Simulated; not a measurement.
**Th₂N₃: geometry relaxation (part 1 of 2)**

- system: Th₂N₃ (P-3m1, 5 atoms in the cell)
- method: DFT r2SCAN + rVV10, scalar-relativistic, plane waves, PAW, no spin polarisation

It belongs to a series of runs on one base structure; here: volume × 0.96. Figures and captions count atoms from 1; the log counts them from 0 in places.

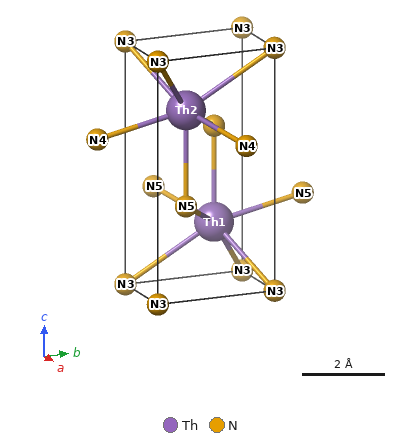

**Figure 1.** The structure as given in the input (ball-and-stick view of the cell of the calculation, seen slightly off an axis; bonded neighbours outside the cell are drawn too; atoms are numbered from 1 in the order of the input).

## Input
```yaml
crystal:
  lattice:
    - [3.8524045778, 0.0, 0.0]
    - [-1.9262022889, 3.33628023, 0.0]
    - [0.0, 0.0, 6.0155117817]
  atoms:
    - { symbol: Th, position: [0.3333333333, 0.6666666667, 0.2471236151] }
    - { symbol: Th, position: [0.6666666667, 0.3333333333, 0.7528763849] }
    - { symbol: "N", position: [0.0, 0.0, 0.0] }
    - { symbol: "N", position: [0.3333333333, 0.6666666667, 0.6427920874] }
    - { symbol: "N", position: [0.6666666667, 0.3333333333, 0.3572079126] }
basis:
  ecutwfc: 500
  ecutrho_ratio: 4
kpoints:
  mp_grid: { grid: [8, 8, 4] }
hamiltonian:
  xc: r2scan
  dispersion: rvv10
scf:
  occupations: { method: gaussian, width: 0.05 }
output:
  forces: true
  stress: true
  eigenvalues: true
relax:
  f_tol: 0.01
  max_steps: 40
  cell: { stress_tol: 0.1, fix: [volume] }
```

Command:
```bash
dft run input.yaml --threads 8 --pin off --max-ram 12288MiB --backend cpu --events-out ev --progress --plain --runs-dir out
```

## What the program printed
```
Engine: dft, aarch64-unknown-linux-gnu
Pseudopotentials: kind: paw
Pseudopotential: Th, paw, valence charge 12, recommended cutoff 500 eV (meta_gga), Th.paw
Pseudopotential: N, paw, valence charge 5, recommended cutoff 500 eV (meta_gga), N.paw
Functional definition: r2SCAN+rVV10
  parameter k0 = 0.174
  parameter k1 = 0.065
  parameter a1 = 4.9479
  exchange = r2scan_x(k0 = k0, k1 = k1, a1 = a1)
  correlation = r2scan_c + rvv10(11.95, 0.0093)
Crystal: 5 atoms, lattice volume = 77.316 Å³
Basis set: ecut = 500 eV, 1935 PW (Γ), exchange–correlation on 120×120×180 points (64 copies of the dense FFT grid, shifted against one another)
Bands: 25, of which v1, the nominal top of the filled ones, is band 20 counted from 1 (19 counted from 0)
Symmetry: 12 space group operations
Space group: P-3m1 (ITA 164), of the structure as read, at distance tolerance 4.3e-5 Å
k-points: 35 of 256
Non-local potential: Th, projectors of the file, l = 0: 3, l = 1: 2, l = 2: 2, l = 3: 3
Non-local potential: N, projectors of the file, l = 0: 2, l = 1: 2, l = 2: 1
PAW form: soft (Blöchl's): semilocal exchange-correlation on the pseudo side does not see the compensation charge
rVV10 density: all electrons in the spheres
PAW frozen core: Th, regenerated for the run's functional (the file was generated under x = pbe(κ = 0.804, μ = 0.2195149727645171), c = pbe(β = 0.06672455060314922))
PAW frozen core: N, regenerated for the run's functional (the file was generated under x = pbe(κ = 0.804, μ = 0.2195149727645171), c = pbe(β = 0.06672455060314922))
PAW one-centre angular grid: Th, 974 points (default); XC on 160 Gauss nodes
PAW one-centre angular grid: N, 302 points (default); XC on 160 Gauss nodes
Initial density: superposition of atomic densities (neutral atoms: chi_scale 0, normalization atom), corrected by the library's trained network
Initial wavefunctions: pseudopotential atomic-orbital guess
Functional: x = r2scan, c = r2scan + rvv10(b = 11.95, C = 0.0093); τ floored in thin density (d = 2e-4 eV/Å³)
SCF iter   1: F=—  HF=-27643.562049 eV  |F-HF|=—  |Δ(HF+E_count)|=         —  Δρ=1.09e-2  dr2=9.05e-2  dr2_τ=2.50e-1  ethr=1.77e-3  ⟨swp⟩=5.4  Hψ=4010  notcnv=0
preconditioner: auto → Kerker (q_TF=auto, 2.434 Å⁻¹)  [metal: Δε(μ)=0.012 eV  Ē_g=12.586 eV  σ=0.050 eV  W_gap=0.13  n_scr=22 (ndim 8)  ℏωp=25.0 eV  f_vac=0.002  D(μ)=4.88/eV (n_scr^D=42)]
SCF iter   2: F=—  HF=-27643.756853 eV  |F-HF|=—  |Δ(HF+E_count)|=   1.95e-1  Δρ=6.57e-3  dr2=3.28e-2  dr2_τ=1.79e-3  ethr=2.32e-4  ⟨swp⟩=3.0  Hψ=2011  notcnv=0  defer=38
SCF iter   3: F=—  HF=-27643.752398 eV  |F-HF|=—  |Δ(HF+E_count)|=   4.45e-3  Δρ=3.18e-3  dr2=7.92e-3  dr2_τ=1.41e-3  ethr=8.40e-5  ⟨swp⟩=3.1  Hψ=1446  notcnv=0  defer=38
SCF iter   4: F=—  HF=-27643.751187 eV  |F-HF|=—  |Δ(HF+E_count)|=   1.21e-3  Δρ=7.23e-4  dr2=8.23e-4  dr2_τ=4.25e-5  ethr=2.03e-5  ⟨swp⟩=2.4  Hψ=1304  notcnv=0  defer=38
SCF iter   5: F=—  HF=-27643.751145 eV  |F-HF|=—  |Δ(HF+E_count)|=   4.17e-5  Δρ=3.43e-4  dr2=2.38e-4  dr2_τ=7.23e-6  ethr=2.11e-6  ⟨swp⟩=2.1  Hψ=1136  notcnv=0  defer=38
SCF iter   6: F=—  HF=-27643.751125 eV  |F-HF|=—  |Δ(HF+E_count)|=   1.98e-5  Δρ=2.63e-4  dr2=9.16e-5  dr2_τ=8.73e-6  ethr=6.12e-7  ⟨swp⟩=2.0  Hψ=1240  notcnv=0  defer=38
SCF iter   7: F=—  HF=-27643.751113 eV  |F-HF|=—  |Δ(HF+E_count)|=   1.22e-5  Δρ=4.65e-5  dr2=3.11e-6  dr2_τ=7.50e-8  ethr=2.35e-7  ⟨swp⟩=2.0  Hψ=1214  notcnv=0  defer=38
SCF iter   8: F=—  HF=-27643.751113 eV  |F-HF|=—  |Δ(HF+E_count)|=   2.10e-7  Δρ=1.21e-5  dr2=1.65e-7  dr2_τ=3.74e-9  ethr=7.98e-9  ⟨swp⟩=2.6  Hψ=1426  notcnv=0  defer=38
SCF iter   9: F=-27643.751113 eV  HF=-27643.751113 eV  |F-HF|=9.82e-11  |Δ(HF+E_count)|=   2.50e-8  Δρ=2.64e-6  dr2=7.12e-9  dr2_τ=2.06e-10  ethr=2.56e-10  ⟨swp⟩=12.4  Hψ=4342  notcnv=0
SCF 1 converged in 9 iterations: F = -27643.751113 eV  dr2 = 7.12e-9
  greatest PAW one-centre occupation: 0.974 electrons in one spin orbital (limit 2), on the Th atom at site 1 (counted from 0), in its partial waves of l = 0
relax step   1: F+E_penalty+E_count = -27643.75111321 eV  Δ(F+E_penalty+E_count) = +0.000e0 eV  max|allowed force component| = 2.122e-1 eV/Å  Δτ_max = 0.0000 Å  P = +7.580 GPa  Ω = 77.316 Å³  fix = [volume]  reactions: volume +7.580 GPa  (9 SCF iters, dr2 threshold 1.00e-7 eV, accepted)
Basis set: ecut = 500 eV, 1959 PW (Γ), exchange–correlation on 120×120×180 points (64 copies of the dense FFT grid, shifted against one another)
rVV10 density: all electrons in the spheres
Initial density: handed on by an earlier stage of this run
Initial wavefunctions: those handed on with the density
iter 1 solved again at ethr=4.49e-4 eV; its pass at ethr=3.10e-3 eV (dr2=1.75e-1 eV) is discarded
SCF iter   1: F=—  HF=-27643.719676 eV  |F-HF|=—  |Δ(HF+E_count)|=         —  Δρ=1.01e-2  dr2=1.78e-1  dr2_τ=2.75e-2  ethr=4.49e-4  ⟨swp⟩=1.1  Hψ=6339  notcnv=0
preconditioner: auto → Kerker (q_TF=auto, 2.434 Å⁻¹)  [metal: Δε(μ)=0.013 eV  Ē_g=12.409 eV  σ=0.050 eV  W_gap=0.15  n_scr=22 (ndim 8)  ℏωp=25.0 eV  f_vac=0.000  D(μ)=6.49/eV (n_scr^D=96)]
SCF iter   2: F=—  HF=-27643.736106 eV  |F-HF|=—  |Δ(HF+E_count)|=   1.64e-2  Δρ=5.03e-3  dr2=1.91e-2  dr2_τ=8.57e-3  ethr=4.49e-4  ⟨swp⟩=2.9  Hψ=1478  notcnv=0
SCF iter   3: F=—  HF=-27643.733600 eV  |F-HF|=—  |Δ(HF+E_count)|=   2.51e-3  Δρ=1.65e-3  dr2=5.60e-3  dr2_τ=1.21e-4  ethr=4.90e-5  ⟨swp⟩=2.0  Hψ=1270  notcnv=0
SCF iter   4: F=—  HF=-27643.732827 eV  |F-HF|=—  |Δ(HF+E_count)|=   7.72e-4  Δρ=5.58e-4  dr2=1.03e-3  dr2_τ=2.28e-5  ethr=1.44e-5  ⟨swp⟩=2.0  Hψ=1419  notcnv=0
SCF iter   5: F=—  HF=-27643.732665 eV  |F-HF|=—  |Δ(HF+E_count)|=   1.62e-4  Δρ=2.25e-4  dr2=1.18e-4  dr2_τ=2.24e-6  ethr=2.65e-6  ⟨swp⟩=2.6  Hψ=1440  notcnv=0
SCF iter   6: F=—  HF=-27643.732657 eV  |F-HF|=—  |Δ(HF+E_count)|=   8.13e-6  Δρ=1.03e-4  dr2=7.84e-6  dr2_τ=9.62e-7  ethr=3.04e-7  ⟨swp⟩=2.0  Hψ=1344  notcnv=0
SCF iter   7: F=—  HF=-27643.732658 eV  |F-HF|=—  |Δ(HF+E_count)|=   7.98e-7  Δρ=3.23e-5  dr2=8.77e-7  dr2_τ=1.99e-8  ethr=2.01e-8  ⟨swp⟩=2.0  Hψ=1172  notcnv=0  defer=1
SCF iter   8: F=-27643.732658 eV  HF=-27643.732658 eV  |F-HF|=1.42e-8  |Δ(HF+E_count)|=   1.16e-7  Δρ=7.29e-6  dr2=4.96e-8  dr2_τ=1.57e-9  ethr=1.28e-9  ⟨swp⟩=8.8  Hψ=4246  notcnv=0
SCF 2 converged in 8 iterations: F = -27643.732658 eV  dr2 = 4.96e-8
relax step   2: F+E_penalty+E_count = -27643.73265817 eV  Δ(F+E_penalty+E_count) = +1.846e-2 eV  max|allowed force component| = 7.468e-1 eV/Å  Δτ_max = 0.0355 Å  P = +5.829 GPa  Ω = 77.316 Å³  energy of the carried Pulay correction = -2.333e-17 eV  fix = [volume]  (8 SCF iters, dr2 threshold 5.00e-7 eV, rejected (line search))
Basis set: ecut = 500 eV, 1923 PW (Γ), exchange–correlation on 120×120×180 points (64 copies of the dense FFT grid, shifted against one another)
rVV10 density: all electrons in the spheres
iter 1 solved again at ethr=2.30e-4 eV; its pass at ethr=3.10e-3 eV (dr2=8.98e-2 eV) is discarded
SCF iter   1: F=—  HF=-27643.747302 eV  |F-HF|=—  |Δ(HF+E_count)|=         —  Δρ=7.11e-3  dr2=8.92e-2  dr2_τ=1.33e-2  ethr=2.30e-4  ⟨swp⟩=1.3  Hψ=6149  notcnv=0
preconditioner: auto → Kerker (q_TF=auto, 2.434 Å⁻¹)  [metal: Δε(μ)=0.041 eV  Ē_g=12.459 eV  σ=0.050 eV  W_gap=0.39  n_scr=22 (ndim 8)  ℏωp=25.0 eV  f_vac=0.000  D(μ)=4.27/eV (n_scr^D=36)]
SCF iter   2: F=—  HF=-27643.754902 eV  |F-HF|=—  |Δ(HF+E_count)|=   7.60e-3  Δρ=2.87e-3  dr2=6.16e-3  dr2_τ=3.34e-3  ethr=2.29e-4  ⟨swp⟩=2.8  Hψ=1473  notcnv=0
SCF iter   3: F=—  HF=-27643.754072 eV  |F-HF|=—  |Δ(HF+E_count)|=   8.30e-4  Δρ=1.12e-3  dr2=3.07e-3  dr2_τ=6.10e-5  ethr=1.58e-5  ⟨swp⟩=2.0  Hψ=1262  notcnv=0
SCF iter   4: F=—  HF=-27643.753701 eV  |F-HF|=—  |Δ(HF+E_count)|=   3.71e-4  Δρ=6.17e-4  dr2=9.67e-4  dr2_τ=1.44e-5  ethr=7.87e-6  ⟨swp⟩=1.0  Hψ=875  notcnv=0
SCF iter   5: F=—  HF=-27643.753534 eV  |F-HF|=—  |Δ(HF+E_count)|=   1.67e-4  Δρ=1.68e-4  dr2=1.12e-4  dr2_τ=1.09e-6  ethr=2.48e-6  ⟨swp⟩=2.6  Hψ=1438  notcnv=0
SCF iter   6: F=—  HF=-27643.753516 eV  |F-HF|=—  |Δ(HF+E_count)|=   1.78e-5  Δρ=6.62e-5  dr2=2.90e-6  dr2_τ=2.78e-7  ethr=2.88e-7  ⟨swp⟩=2.0  Hψ=1379  notcnv=0
SCF iter   7: F=—  HF=-27643.753516 eV  |F-HF|=—  |Δ(HF+E_count)|=   2.88e-7  Δρ=1.93e-5  dr2=4.11e-7  dr2_τ=8.00e-9  ethr=7.44e-9  ⟨swp⟩=2.5  Hψ=1383  notcnv=0
SCF iter   8: F=—  HF=-27643.753516 eV  |F-HF|=—  |Δ(HF+E_count)|=   1.70e-8  Δρ=4.18e-6  dr2=1.75e-8  dr2_τ=3.92e-10  ethr=1.05e-9  ⟨swp⟩=2.1  Hψ=1388  notcnv=0
SCF iter   9: F=—  HF=-27643.753516 eV  |F-HF|=—  |Δ(HF+E_count)|=  8.66e-10  Δρ=9.07e-7  dr2=9.28e-10  dr2_τ=2.84e-11  ethr=4.48e-11  ⟨swp⟩=2.7  Hψ=1590  notcnv=0
SCF iter  10: F=-27643.753516 eV  HF=-27643.753516 eV  |F-HF|=7.28e-12  |Δ(HF+E_count)|=  1.42e-10  Δρ=1.49e-7  dr2=1.28e-11  dr2_τ=7.59e-13  ethr=1.00e-12  ⟨swp⟩=7.2  Hψ=4292  notcnv=0
SCF 3 converged in 10 iterations: F = -27643.753516 eV  dr2 = 1.28e-11
relax step   3: F+E_penalty+E_count = -27643.75351641 eV  Δ(F+E_penalty+E_count) = -2.403e-3 eV  max|allowed force component| = 1.448e-2 eV/Å  Δτ_max = 0.0091 Å  P = +7.058 GPa  Ω = 77.316 Å³  energy of the carried Pulay correction = -5.832e-18 eV  fix = [volume]  reactions: volume +7.058 GPa  (10 SCF iters, accepted)
rVV10 density: all electrons in the spheres
iter 1 solved again at ethr=2.57e-8 eV; its pass at ethr=3.10e-3 eV (dr2=1.00e-5 eV) is discarded
SCF iter   1: F=—  HF=-27643.753526 eV  |F-HF|=—  |Δ(HF+E_count)|=         —  Δρ=8.92e-5  dr2=1.01e-5  dr2_τ=4.08e-5  ethr=2.57e-8  ⟨swp⟩=2.3  Hψ=5818  notcnv=0
preconditioner: auto → Kerker (q_TF=auto, 2.434 Å⁻¹)  [metal: Δε(μ)=0.023 eV  Ē_g=12.447 eV  σ=0.050 eV  W_gap=0.25  n_scr=22 (ndim 8)  ℏωp=25.0 eV  f_vac=0.000  D(μ)=4.85/eV (n_scr^D=42)]
SCF iter   2: F=—  HF=-27643.753534 eV  |F-HF|=—  |Δ(HF+E_count)|=   8.11e-6  Δρ=4.55e-5  dr2=2.63e-6  dr2_τ=1.25e-7  ethr=2.57e-8  ⟨swp⟩=2.1  Hψ=1397  notcnv=0
SCF iter   3: F=—  HF=-27643.753534 eV  |F-HF|=—  |Δ(HF+E_count)|=   2.74e-7  Δρ=2.15e-5  dr2=8.65e-7  dr2_τ=6.99e-8  ethr=6.75e-9  ⟨swp⟩=2.2  Hψ=1419  notcnv=0
SCF iter   4: F=—  HF=-27643.753534 eV  |F-HF|=—  |Δ(HF+E_count)|=   4.30e-8  Δρ=9.04e-6  dr2=6.92e-8  dr2_τ=8.51e-9  ethr=2.22e-9  ⟨swp⟩=2.7  Hψ=1313  notcnv=0
SCF iter   5: F=—  HF=-27643.753534 eV  |F-HF|=—  |Δ(HF+E_count)|=   3.01e-9  Δρ=4.17e-6  dr2=2.31e-8  dr2_τ=1.02e-9  ethr=1.78e-10  ⟨swp⟩=2.0  Hψ=1268  notcnv=0
SCF iter   6: F=-27643.753534 eV  HF=-27643.753534 eV  |F-HF|=2.26e-9  |Δ(HF+E_count)|=   1.32e-9  Δρ=1.45e-6  dr2=3.37e-9  dr2_τ=1.23e-10  ethr=3.36e-11  ⟨swp⟩=4.1  Hψ=3024  notcnv=0
SCF 4 converged in 6 iterations: F = -27643.753534 eV  dr2 = 3.37e-9
relax step   4: F+E_penalty+E_count = -27643.75353418 eV  Δ(F+E_penalty+E_count) = -1.778e-5 eV  max|allowed force component| = 7.562e-3 eV/Å  Δτ_max = 0.0010 Å  P = +7.084 GPa  Ω = 77.316 Å³  energy of the carried Pulay correction = +1.166e-17 eV  fix = [volume]  reactions: volume +7.084 GPa  (6 SCF iters, dr2 threshold 1.31e-8 eV, accepted)
rVV10 density: all electrons in the spheres
Initial wavefunctions: pseudopotential atomic-orbital guess (no wavefunctions were taken with the density)
iter 1 solved again at ethr=1.09e-8 eV; its pass at ethr=3.10e-3 eV (dr2=4.26e-6 eV) is discarded
SCF iter   1: F=—  HF=-27643.753548 eV  |F-HF|=—  |Δ(HF+E_count)|=         —  Δρ=1.05e-5  dr2=1.07e-8  dr2_τ=3.37e-8  ethr=1.09e-8  ⟨swp⟩=4.7  Hψ=7542  notcnv=0
preconditioner: auto → Kerker (q_TF=auto, 2.434 Å⁻¹)  [metal: Δε(μ)=0.023 eV  Ē_g=12.447 eV  σ=0.050 eV  W_gap=0.24  n_scr=22 (ndim 8)  ℏωp=25.0 eV  f_vac=0.000  D(μ)=4.86/eV (n_scr^D=42)]
SCF iter   2: F=—  HF=-27643.753551 eV  |F-HF|=—  |Δ(HF+E_count)|=   2.23e-6  Δρ=5.43e-6  dr2=2.89e-9  dr2_τ=3.06e-9  ethr=2.75e-11  ⟨swp⟩=2.7  Hψ=1667  notcnv=0
SCF iter   3: F=—  HF=-27643.753551 eV  |F-HF|=—  |Δ(HF+E_count)|=   1.24e-8  Δρ=1.16e-6  dr2=1.52e-9  dr2_τ=2.07e-10  ethr=7.40e-12  ⟨swp⟩=2.0  Hψ=1494  notcnv=0
SCF iter   4: F=-27643.753551 eV  HF=-27643.753551 eV  |F-HF|=5.82e-11  |Δ(HF+E_count)|=  2.91e-11  Δρ=2.72e-7  dr2=1.49e-10  dr2_τ=3.25e-12  ethr=1.00e-12  ⟨swp⟩=6.1  Hψ=4065  notcnv=0
SCF 5 converged in 4 iterations: F = -27643.753551 eV  dr2 = 1.49e-10
relax step   5: F+E_penalty+E_count = -27643.75355051 eV  Δ(F+E_penalty+E_count) = -1.633e-5 eV  max|allowed force component| = 7.521e-3 eV/Å  Δτ_max = 0.0000 Å  P = +7.084 GPa  Ω = 77.316 Å³  fix = [volume]  reactions: volume +7.084 GPa  stress off target by 6.29e-2 GPa on what of the cell is left free  SCF on the basis re-selected at this cell (its energy is not comparable with the rows above)  (4 SCF iters)
```

Time and hardware: the run behind this (5 atoms in its input) took 12 s (wall time) on 8 threads of Arm Neoverse V1, with a peak memory of 0.73 GiB. The host was shared, and the program was a development build.
